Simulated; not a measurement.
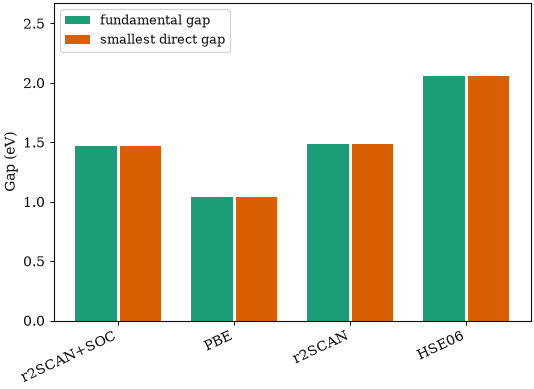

Gaps of CdS, space group R3m, 2 atoms in the cell, zincblende type, epitaxial (111) strain −3.0%, at several levels of theory on one cell (plane waves and PAW; edges over the mesh and the special points).

How does the gap depend on the level, and does its kind change?

In rising order: PBE 1.04 eV, r2SCAN+SOC 1.47 eV, r2SCAN 1.49 eV and HSE06 2.05 eV. It is direct at every level.

Timing: 4 timed runs behind this needed 1.8 to 23 s of wall time each, on 2 threads of AMD EPYC 7R13 (Zen 3), plus one NVIDIA H100 GPU for 2 of the runs. Shared hosts; development build.
